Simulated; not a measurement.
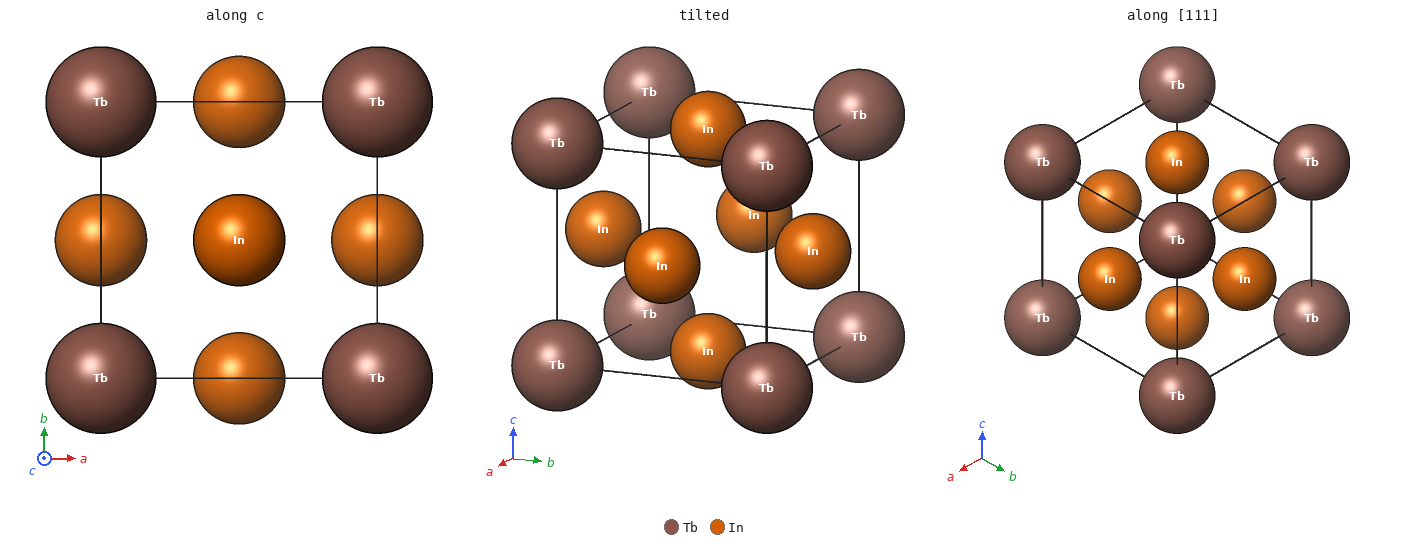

The crystal in a spheres-only representation, seen along the c axis, slightly off an axis and along [111]. The edges of the conventional unit cell are marked.

Unit-cell dimensions: a = 4.63 Å, b = 4.63 Å, c = 4.63 Å, α = 90.00°, β = 90.00°, γ = 90.00°.

Q: What ratio of elements does the structure have?

A: TbIn3. The cell holds 1 Tb, 3 In, counting shared atoms by their share.

Q: Space group?

A: Pm-3m (No. 221), with Tb on 1a and In on 3c.

Q: Identify the structure type.

A: Cu₃Au (L1₂) type.

It goes back to a structure type known for this compound. Earlier steps of the study may have refined or changed the cell and positions. It was run through an electronic-structure code as a DFT input.

Run time: the PBE+U single point behind this (4 atoms in its input) took 9.4 s on 2 threads of Arm Neoverse V2, with a peak memory of 0.5 GiB. The host was shared, so the time is rough. The program was a development build.
